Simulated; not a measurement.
Geometry relaxation of SiO2 (part 2 of 2)

The same run, continued: SiO2 (12 atoms in the cell); DFT PBE, scalar-relativistic, plane waves, PAW, no spin polarisation; cutoff 420 eV, 6×6×6 k-mesh, Gaussian smearing of 0.02 eV. The structure was made by a generator, so it may or may not be a known phase.

Geometry of the input (Å; fractional positions):
```
-4.5023  4.5023  2.6382
4.5023  -4.5023  2.6382
4.5023  4.5023  -2.6382
Si 0.6770  0.6770  0.3540
Si 0.3230  0.3230  0.6460
Si 0.3230  0.6770  0.0000
Si 0.6770  0.3230  -0.0000
O  0.5000  0.5000  0.5000
O  -0.0000  -0.0000  0.5000
O  0.5000  0.7096  0.2096
O  0.7096  0.5000  0.2096
O  0.2904  0.5000  0.7904
O  0.5000  0.2904  0.7904
O  0.0000  0.5000  -0.0000
O  0.5000  0.0000  0.0000
```

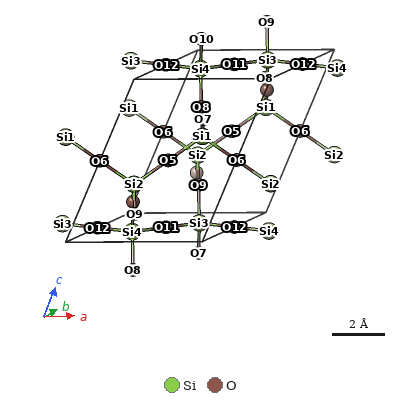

Figure 1. The geometry at step 2 of the log (ball-and-stick view of the reduced cell, seen at an oblique angle; neighbours outside the cell are drawn fainter; atoms are numbered from 1 in the order of the input).

```
basis re-selected at this cell: Δ(F+E_penalty+E_count) = -5.383e-5 eV, ΔP = +0.001 GPa vs the last step (what re-selecting the basis moved, of the pressure what is left beyond the Pulay correction that the steps carried, after the strain that the cell walked since its last selection, with what the two solves' SCF thresholds leave and, on support functions, any second-order correction that the steps lacked; it is no measure of the basis error at this ecutwfc). This SCF's stress stands 3.74e-2 GPa from its target on what of the cell is left free (relax.cell.stress_tol is 5.00e-2 GPa) and its largest allowed force component is 2.69e-3 eV/Å (relax.f_tol is 1.00e-2 eV/Å): within both
WARN: The input density's exchange-correlation potential varies sharply where the density is thin. Do not read a vacuum level from v_tot or v_xc, or from such a field of the output density. On a cell that repeats whose density bears no net charge and no dipole along the vacuum's axis use v_es (v_loc + v_h of the components); under efield.dipole_correction with no amplitude use v_es + v_field, which holds any external_charges[].barrier, or the levels of the report's work_function block, which leave it out; under a non-zero efield.amplitude the vacuum is tilted and has no level; on a cell that repeats and bears such a dipole with no correction it is tilted too, and efield.dipole_correction with no amplitude gives each side of its ramp a level where efield: is served; in a cell that repeats whose density bears a net charge (total_charge, or a fill off its count) it is curved and has none; of a slab under crystal.periodic whose density bears no net charge use v_es, which has a level on each side, short of where the two are joined; of another it falls or rises all the way out and has none; of a slab beside external_charges read slab_vacuum_level instead, which it has where they leave it neutral. The grid or the basis barely resolves most such structure, and the values can differ between equally converged runs; as a rule a tighter scf.convergence.dr2_threshold does not remove it. Where the density itself ripples (under the LDA too) a higher basis.ecutwfc lessens it. The files hold the spikes' plane waves up to the density's cutoff. Files: v_tot and the like, and their columns of v_z.tsv (output.write_potential); v_xc and the like, and their columns of v_comp_z.tsv (output.write_potential_components); where files of the output density stand in their place, no point of their own thin density is over the threshold below, and this is of outcome.potential() and, of a run that writes arrays (npy), the arrays of these names. Measured: with its Gaussian average of σ = 0.25 Å subtracted twice, the exchange-correlation potential is over 0.1 eV at 779 of the grid points where the equally averaged density (valence and model cores) is under 1e-3 e/Å³, and 1.68 eV at the most among them, at an averaged density of 6.3e-4 e/Å³. See output.write_potential in the manual, Limitations
SCF converged after 5 iterations
Free energy (F): -7096.261388 eV
Harris-Foulkes:  -7096.261388 eV  (|F-HF|=3.64e-11)
Internal energy: -7096.261388 eV  (E = F + TS)
E sigma→0 (E₀):  -7096.261388 eV
Fermi energy:    2.493925 eV
--- Per-component energies (eV) ---
  E_band       = -459.269983
  E_kinetic    = 1607.093506
  E_local      = -5501.348637  (includes V_loc(G=0)·N_el)
  E_nonlocal   = 479.283030
  E_hartree    = 2104.109922
  E_xc         = -814.823487
  E_vxc        = -945.507046  (∫ρ·V_xc dr)
  E_paw        = -3325.554841  (= ΣΔE_a)
  E_vpaw       = -307.031889  (= ΣTr[D̂ρ^β])
  E_aug_tail   = 0.020892  (compensation charges beyond the density's cutoff)
  E_ewald      = -1645.041773
  E_smearing   = -0.000000  (= −TS)
  E_closure    = -0.000000  (closes the sum)
  Σ components = -7096.261388   (vs F -7096.261388, Δ=0.00e0)
--- Forces (eV/Å), atoms counted from 1 ---
  atom   1  Si    -0.00157162    -0.00157162     0.00000000
  atom   2  Si     0.00157162     0.00157162     0.00000000
  atom   3  Si    -0.00157162     0.00157162    -0.00000000
  atom   4  Si     0.00157162    -0.00157162    -0.00000000
  atom   5  O      0.00000000     0.00000000     0.00000000
  atom   6  O      0.00000000     0.00000000     0.00000000
  atom   7  O     -0.00269306    -0.00000000     0.00000000
  atom   8  O      0.00000000    -0.00269306     0.00000000
  atom   9  O     -0.00000000     0.00269306     0.00000000
  atom  10  O      0.00269306     0.00000000     0.00000000
  atom  11  O      0.00000000    -0.00000000     0.00000000
  atom  12  O      0.00000000    -0.00000000    -0.00000000
  max |Σ_I F_I| component: 8.67e-19 eV/Å
--- Stress (GPa, compression-positive) ---
        0.037439       0.000000       0.000000
        0.000000       0.037439      -0.000000
        0.000000      -0.000000      -0.027149
  P = ⅓ Tr σ = 0.0159 GPa (0.159 kbar)
--- Band table (eV; the first three rows and the last of 30) ---
  k-point 0: bands = ["-19.5299", "-18.6843", "-18.1673", "-18.1673", "-17.5732", "-17.5533", "-17.5533", "-17.5507", "-9.0952", "-9.0952", "-7.5435", "-6.0939", "-5.8977", "-5.8977", "-5.5952", "-5.5664", "-3.4287", "-2.8592", "-2.8592", "-2.7192", "-2.2316", "-2.1827", "-2.1827", "-2.0875", "-2.0875", "-1.5367", "-1.5249", "-1.5249", "-0.9982", "-0.8394", "-0.2015", "-0.1855", "5.1733", "8.0836", "8.2223", "8.4439", "8.9240", "9.2646", "9.2646", "9.9240", "9.9240", "10.0854", "10.7356", "10.8923"]
  k-point 1: bands = ["-19.4959", "-18.7899", "-18.1654", "-18.0948", "-17.5682", "-17.5534", "-17.5533", "-17.5533", "-9.1928", "-9.0867", "-7.3850", "-6.0630", "-5.9440", "-5.8890", "-5.6308", "-5.5956", "-3.4241", "-2.8210", "-2.8203", "-2.7056", "-2.2892", "-2.2588", "-2.2224", "-2.1810", "-2.0379", "-1.6310", "-1.5473", "-1.3942", "-0.8565", "-0.7903", "-0.2558", "-0.2354", "5.3419", "7.9431", "8.1817", "8.4955", "8.8170", "9.2779", "9.3860", "9.8327", "9.8688", "9.9602", "10.5708", "10.9536"]
  k-point 2: bands = ["-19.4003", "-18.9877", "-18.1614", "-17.9925", "-17.5585", "-17.5562", "-17.5534", "-17.5533", "-9.3550", "-9.0696", "-7.0693", "-6.0674", "-5.9766", "-5.8634", "-5.7264", "-5.6613", "-3.4058", "-2.7288", "-2.7184", "-2.6699", "-2.4312", "-2.3607", "-2.3407", "-2.3231", "-1.9820", "-1.7516", "-1.5943", "-1.1151", "-0.6659", "-0.6521", "-0.4433", "-0.3289", "5.8031", "7.3015", "8.2606", "8.6544", "8.7925", "9.3765", "9.5270", "9.6305", "9.6865", "10.0341", "10.0719", "10.6478"]
  k-point 29: bands = ["-19.1203", "-19.1203", "-18.7174", "-17.5722", "-17.5639", "-17.5430", "-17.5423", "-17.5423", "-10.1333", "-8.0095", "-6.6889", "-6.6889", "-6.0534", "-5.8458", "-5.8458", "-5.5172", "-3.4592", "-3.0818", "-2.7609", "-2.6307", "-2.4745", "-2.4745", "-2.3757", "-1.9394", "-1.9394", "-1.6857", "-1.5772", "-1.1633", "-1.1633", "-0.3744", "-0.1862", "-0.1862", "7.2499", "7.2499", "7.3919", "7.8414", "8.4234", "8.4234", "8.8961", "9.5473", "9.5473", "10.0876", "10.2321", "11.1246"]
--- Relaxed structure (2 steps of the walk, 2 accepted, 1 SCFs on fresh bases) ---
  F+E_penalty+E_count = -7096.26138810 eV   max|allowed force component| = 2.693e-3 eV/Å   (the final SCF, on the basis selected at the relaxed cell)
  cell:  # Å, volume = 213.9453 Å³
    - [-4.503241807609698, 4.503241807609698, 2.6374980012058145]
    - [4.503241807609698, -4.503241807609698, 2.6374980012058145]
    - [4.503241807609698, 4.503241807609698, -2.6374980012058145]
  atoms:
    - { symbol: Si, position: [0.6769686865322566, 0.6769686865322566, 0.3539373730645131] }
    - { symbol: Si, position: [0.3230313134677435, 0.3230313134677435, 0.646062626935487] }
    - { symbol: Si, position: [0.32303131346774344, 0.6769686865322566, 0.0] }
    - { symbol: Si, position: [0.6769686865322566, 0.32303131346774344, 0.0] }
    - { symbol: O, position: [0.5, 0.5, 0.5] }
    - { symbol: O, position: [0.0, 0.0, 0.5] }
    - { symbol: O, position: [0.5, 0.709581309713888, 0.209581309713888] }
    - { symbol: O, position: [0.709581309713888, 0.5, 0.209581309713888] }
    - { symbol: O, position: [0.2904186902861121, 0.5, 0.7904186902861121] }
    - { symbol: O, position: [0.5, 0.2904186902861121, 0.7904186902861121] }
    - { symbol: O, position: [0.0, 0.5, 0.0] }
    - { symbol: O, position: [0.5, 0.0, 0.0] }
```

### Trajectory as extended XYZ (Å, eV, eV/Å), 3 frames, from step=1 to step=3
```
12
Lattice="-4.5023 4.5023 2.6382 4.5023 -4.5023 2.6382 4.5023 4.5023 -2.6382" Properties=species:S:1:pos:R:3:forces:R:3 step=1 energy=-7096.26137 pressure_GPa=0.03
Si    1.5938    1.5938    2.6382   -0.0028  -0.0028   0.0000
Si    2.9086    2.9086    0.0000    0.0028   0.0028   0.0000
Si    1.5938   -1.5938    2.6382   -0.0028   0.0028   0.0000
Si   -1.5938    1.5938    2.6382    0.0028  -0.0028   0.0000
O     2.2512    2.2512    1.3191    0.0000   0.0000   0.0000
O     2.2512    2.2512   -1.3191    0.0000   0.0000   0.0000
O     1.8875    0.0000    2.6382   -0.0015   0.0000   0.0000
O     0.0000    1.8875    2.6382    0.0000  -0.0015   0.0000
O     4.5023    2.6148    0.0000    0.0000   0.0015   0.0000
O     2.6148    4.5023    0.0000    0.0015   0.0000   0.0000
O     2.2512   -2.2512    1.3191    0.0000   0.0000   0.0000
O    -2.2512    2.2512    1.3191    0.0000   0.0000   0.0000
12
Lattice="-4.5032 4.5032 2.6375 4.5032 -4.5032 2.6375 4.5032 4.5032 -2.6375" Properties=species:S:1:pos:R:3:forces:R:3 step=2 energy=-7096.26133 pressure_GPa=0.02
Si    1.5939    1.5939    2.6375   -0.0016  -0.0016   0.0000
Si    2.9094    2.9094    0.0000    0.0016   0.0016   0.0000
Si    1.5939   -1.5939    2.6375   -0.0016   0.0016   0.0000
Si   -1.5939    1.5939    2.6375    0.0016  -0.0016   0.0000
O     2.2516    2.2516    1.3187    0.0000   0.0000   0.0000
O     2.2516    2.2516   -1.3187    0.0000   0.0000   0.0000
O     1.8876    0.0000    2.6375   -0.0027   0.0000   0.0000
O     0.0000    1.8876    2.6375    0.0000  -0.0027   0.0000
O     4.5032    2.6157    0.0000    0.0000   0.0027   0.0000
O     2.6157    4.5032    0.0000    0.0027   0.0000   0.0000
O     2.2516   -2.2516    1.3187    0.0000   0.0000   0.0000
O    -2.2516    2.2516    1.3187    0.0000   0.0000   0.0000
12
Lattice="-4.5032 4.5032 2.6375 4.5032 -4.5032 2.6375 4.5032 4.5032 -2.6375" Properties=species:S:1:pos:R:3:forces:R:3 step=3 energy=-7096.26139 pressure_GPa=0.02
Si    1.5939    1.5939    2.6375   -0.0016  -0.0016   0.0000
Si    2.9094    2.9094    0.0000    0.0016   0.0016   0.0000
Si    1.5939   -1.5939    2.6375   -0.0016   0.0016   0.0000
Si   -1.5939    1.5939    2.6375    0.0016  -0.0016   0.0000
O     2.2516    2.2516    1.3187    0.0000   0.0000   0.0000
O     2.2516    2.2516   -1.3187    0.0000   0.0000   0.0000
O     1.8876    0.0000    2.6375   -0.0027   0.0000   0.0000
O     0.0000    1.8876    2.6375    0.0000  -0.0027   0.0000
O     4.5032    2.6157    0.0000    0.0000   0.0027   0.0000
O     2.6157    4.5032    0.0000    0.0027   0.0000   0.0000
O     2.2516   -2.2516    1.3187    0.0000   0.0000   0.0000
O    -2.2516    2.2516    1.3187    0.0000   0.0000   0.0000
```

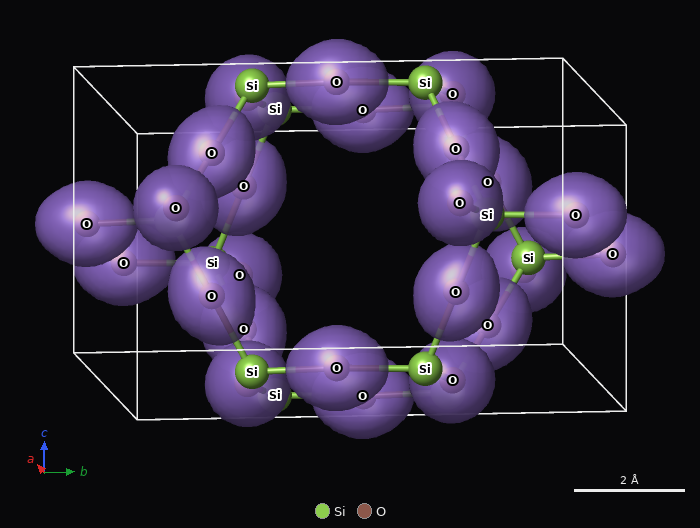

Figure 2. Isosurface of the valence charge density (pseudo) at 0.8 e/Å³ (purple), seen at an oblique angle. Sticks mark near contacts. The outline is the cell set on symmetry axes. At this value the density breaks into separate islands; it holds about 65 % of the electrons treated as valence. On the grid the lowest density along these lines, outside the cores, is 1 e/Å³ (Si–O, 1.61 Å). The fields are those of the smooth PAW valence density.

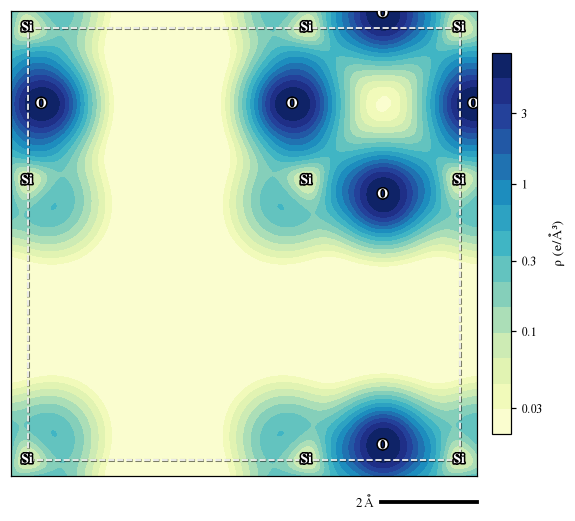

Figure 3. Valence electron density on the (001) plane of the conventional cell. Atoms in the plane: Si and O. Si–O (1.62 Å): ρ at the midpoint is about 1.2 e/Å³. The density dies away to nearly zero in the voids.

### Results in brief

| quantity | value |
| --- | --- |
| outcome | converged |
| space group (tolerance 0.01 Å) | I4/mmm (139) |
| electrons treated | 64 |
| free energy | −7096.2614 eV |
| Fermi energy | 2.494 eV |
| gap on the k-point mesh | 5.36 eV |
| pressure | 0.02 GPa |
| final volume | 213.95 Å³ |
| largest force (length of the vector) at the end | 0.003 eV/Å |
| final cell | a = 6.893 Å, b = 6.893 Å, c = 6.893 Å, α = 98.42°, β = 98.42°, γ = 135.01° |
| wall time | 51 s |
| peak memory | 0.63 GiB |

### Remarks

The program warns: the exchange-correlation potential is rough where the density is thin.
